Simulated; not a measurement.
CsPbBr3

```yaml
crystal:
  lattice:
    - [8.53250, 0.00000, 0.00000]
    - [-4.26625, 7.38936, 0.00000]
    - [0.00000, 0.00000, 10.61171]
  atoms:
    - { symbol: Cs, position: [0.00000, 0.00000, 0.02189] }
    - { symbol: Cs, position: [0.66667, 0.33333, 0.35522] }
    - { symbol: Cs, position: [0.33333, 0.66667, 0.68856] }
    - { symbol: Pb, position: [0.33333, 0.66667, 0.15657] }
    - { symbol: Pb, position: [0.00000, 0.00000, 0.48991] }
    - { symbol: Pb, position: [0.66667, 0.33333, 0.82324] }
    - { symbol: Br, position: [0.16407, 0.32814, 0.31473] }
    - { symbol: Br, position: [0.83074, 0.66147, 0.64807] }
    - { symbol: Br, position: [0.49740, 0.99481, 0.98140] }
    - { symbol: Br, position: [0.16407, 0.83593, 0.31473] }
    - { symbol: Br, position: [0.83074, 0.16926, 0.64807] }
    - { symbol: Br, position: [0.49740, 0.50260, 0.98140] }
    - { symbol: Br, position: [0.67186, 0.83593, 0.31473] }
    - { symbol: Br, position: [0.33853, 0.16926, 0.64807] }
    - { symbol: Br, position: [0.00519, 0.50260, 0.98140] }
```

Space group R3m; a cell that goes back to a database of computed crystals (as listed there, or changed since), not necessarily the ambient phase; a generated structure, not necessarily the stable one; changed on purpose from its base cell (volume × 1.03, shape and atoms relaxed).

Theory: DFT PBE, scalar-relativistic, plane waves, PAW.

> What will maps of the valence pseudo-density and electron localisation function show?

Cs–Br (4.29 Å): the density is about 0.02 e/Å³ at the midpoint; the ELF is about 0 at the midpoint: a largely ionic contact.

> Does the calculation give a band gap?

It is gapped, with a Kohn–Sham gap of 1.9 eV on the k-point mesh, an upper bound to the gap of this method.

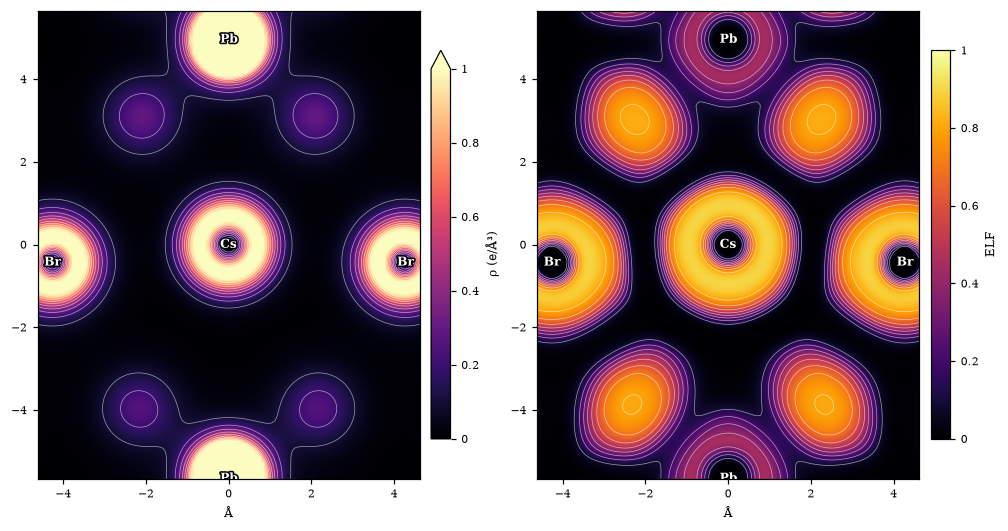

Computed valence pseudo-density and electron localisation function on the (100) plane of the conventional cell, in this order. 

Core electrons are frozen (PAW), and the valence fields are smoothed inside the atomic spheres.

The PBE fixed-volume relaxation behind this (5 atoms in its input) took 2.3 min of wall time on one thread of Arm Neoverse V2, with a peak memory of 0.51 GiB. The command was `dft run input.yaml --threads 1 --pin off --max-ram 2560MiB --backend cpu --events-out ev --progress --plain --runs-dir out`. The host was shared with other jobs. The program was a development build.
